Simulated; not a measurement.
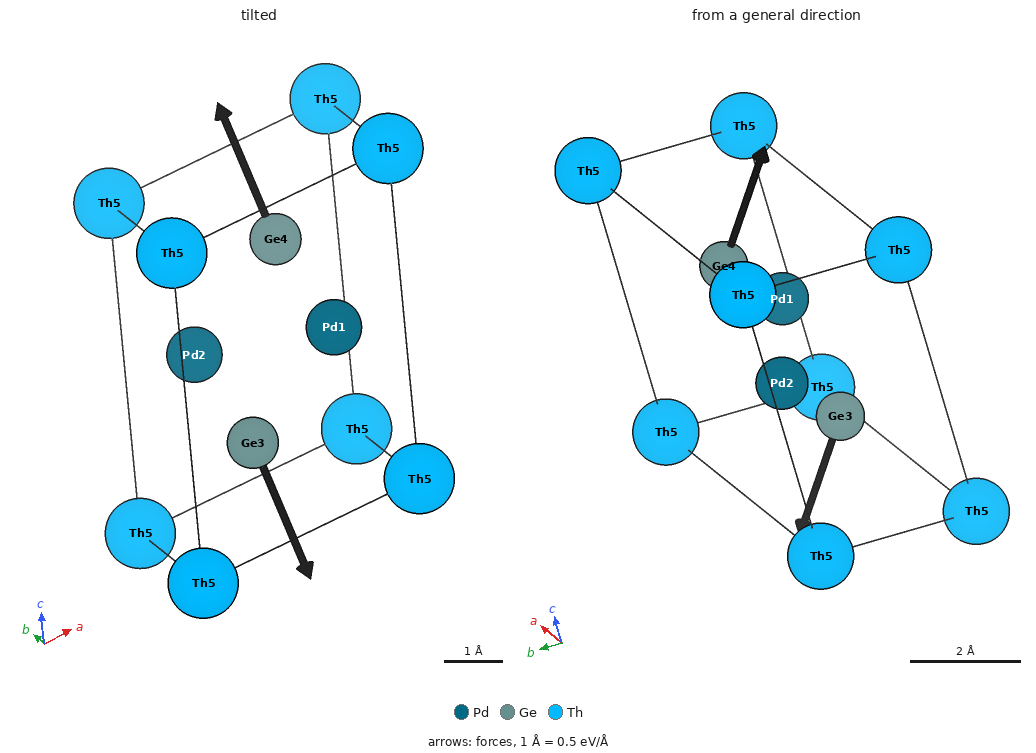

Spheres-only representation of a periodic structure, projected slightly off an axis and from a general direction. One simulation cell is framed, with atoms on its boundary repeated. The arrows are the computed forces on the atoms.

System: ThGe2Pd2. Theory: DFT, PAW plane waves, r2SCAN, spin-orbit. Numerical settings: an energy cutoff of 500 eV, a 7×7×6 grid in reciprocal space, Fermi-Dirac smearing of 0.1 eV, no moments seeded, so the run stays non-magnetic, spinor wavefunctions.

Is the structure at rest?

Answer. No. The atoms still feel forces of up to about 1.1 eV/Å, far above a usual threshold of 0.01 to 0.03 eV/Å.

Which atom is pushed hardest?

Answer. Ge3 and Ge4, about 1.1 eV/Å.

Where the cell comes from: a generated cell, made by putting these elements into a known structure type (the compound may or may not exist in this form). No relaxation was applied. A calculation with the program used it as input.

Time and hardware: the run behind this (5 atoms in its input) took 2.2 min (wall time) on 2 threads (processor not recorded). The program was a development build.
